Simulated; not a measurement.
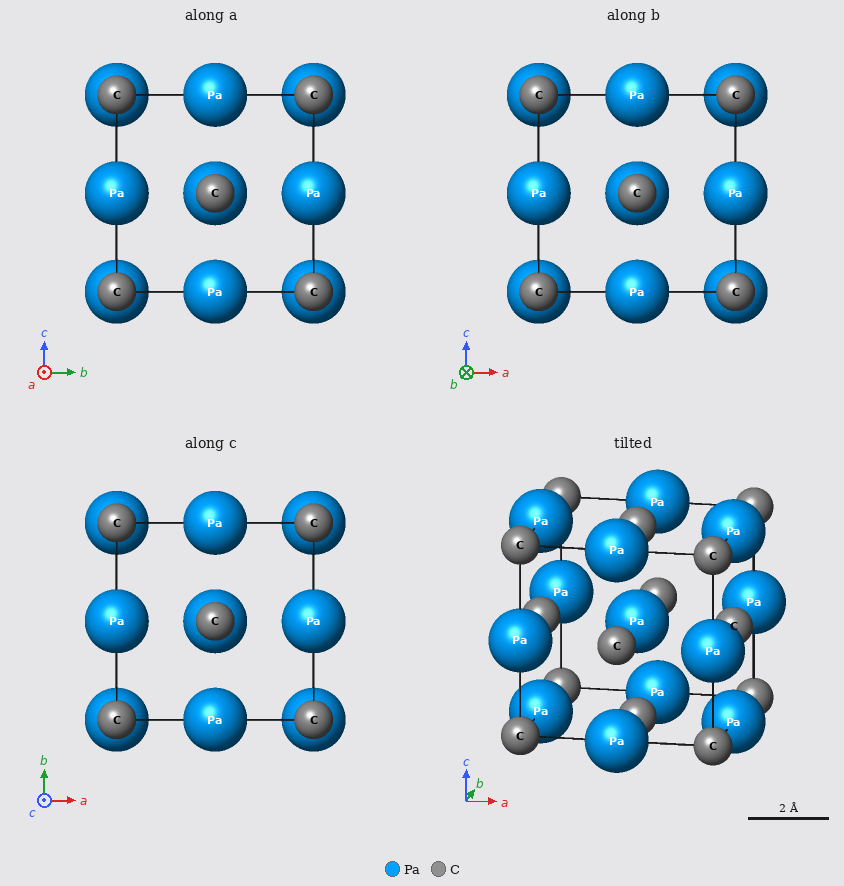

Spheres-only representation of a periodic structure, projected along the a axis, along the b axis, along the c axis and slightly off an axis. The box is the conventional unit cell; atoms on or close to its faces, edges and corners are drawn wherever they repeat.

Lattice parameters: a = 4.969 Å, b = 4.969 Å, c = 4.969 Å, α = 90.00°, β = 90.00°, γ = 90.00°. Put a along x and b in the xy plane.

> Reconstruct the structure as a POSCAR file.

```
Pa C
1.0
     4.969    0.000    0.000
     0.000    4.969    0.000
     0.000    0.000    4.969
Pa C
4 4
Direct
  0.5000 0.0000 0.0000
  0.5000 0.5000 0.5000
  0.0000 0.0000 0.5000
  0.0000 0.5000 0.0000
  0.0000 0.0000 0.0000
  0.0000 0.5000 0.5000
  0.5000 0.0000 0.5000
  0.5000 0.5000 0.0000
```

Starting structure: a structure type filled with these elements by a generator (whether the compound takes this form wasn't checked). The cell was then strained or its atoms displaced on purpose. A calculation with the program used it as input.

At this level of theory the cell isn't at rest (compressed, at 7 GPa), so its distances can differ from those at equilibrium, the more so the softer the solid.

Cost: a run of the PBEsol single point behind this (2 atoms in its input) took 4 s of wall time on 4 threads (processor not recorded). The command was `dft run input.yaml --threads 4 --pin off --max-ram 4096MiB --backend cpu --events-out ev --progress --plain --runs-dir out`. The program was a development build.
